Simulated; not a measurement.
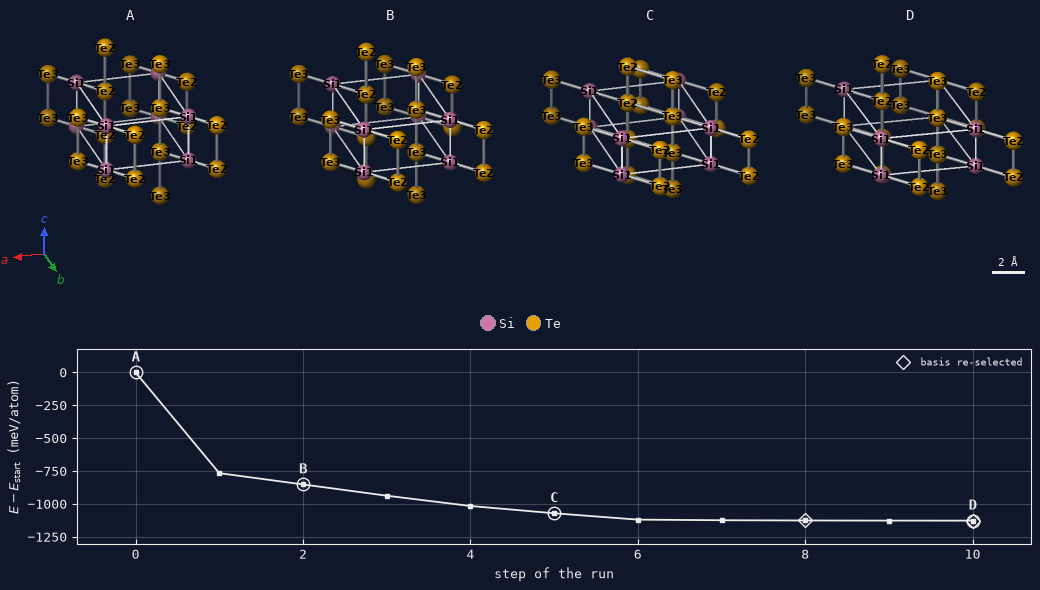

Frames of a relaxation of a crystal of SiTe₂ (a generated structure, set up in Cmmm) (coarse preliminary run), marked on the history of the run. A ball-and-stick model of the cell of the calculation, seen from a free direction.

All numbers below come from DFT PBE, scalar-relativistic, plane waves, PAW. Set-up: plane-wave cutoff 420 eV; k-point mesh 4 × 4 × 6; occupations gaussian; smearing width 0.1 eV; no spin polarisation; cell and atoms relaxed; force threshold 0.04 eV/Å; at most 70 steps.

Question: Describe the path.

Answer: Over 8 accepted moves (10 points after the start) the energy falls by 1126 meV per atom. Largest force component: 7.6 eV/Å at the start, 0.0033 eV/Å at the end. Pressure: 25.84 GPa at the start and −0.13 GPa at the end. At 2 points the geometry stayed and the basis and grid were re-selected for the new cell (energy shift of 1.9 meV per atom at most each time). The largest moves relative to the cell, 0.32 Å, are those of Te2 and Te3. Te3 goes along [1 −1 0]. Si stays in place. The drawn cell changes as follows: a = b 5.278 → 6.031 Å (+14.3 %), c 3.317 → 2.782 Å (−16.1 %), γ 99.1° → 102.8°; the volume changes by +8.2 %. Some distances before and after: Si1–Te2 2.045 → 2.724 Å, Te2–Te2 3.317 → 2.782 Å, Si1–Si1 3.317 → 2.782 Å, Te2–Te3 3.426 → 3.836 Å. The space group stays Cmmm (No. 65). Energy changes below include the shifts from bases selected anew. From step 0 to 2: Te atoms move most (0.27 Å), volume +6.7 %, energy −851 meV per atom. From step 2 to 5: Te atoms move most (0.24 Å), volume −8.8 %, energy −219 meV per atom. From step 5 to 10: Te atoms move most (0.24 Å), volume +11.2 %, energy −55.9 meV per atom.

A run of the PBE cell relaxation behind this (3 atoms in its input) took 63 s on one thread of Intel Xeon Platinum 8259CL (Skylake/Cascade Lake), with a peak memory of 0.59 GiB. Launch command: `dft run input.yaml --threads 1 --pin off --max-ram 2560MiB --backend cpu --events-out ev --progress --plain --runs-dir out`. The host was shared, so the time is rough. The program was a development build.
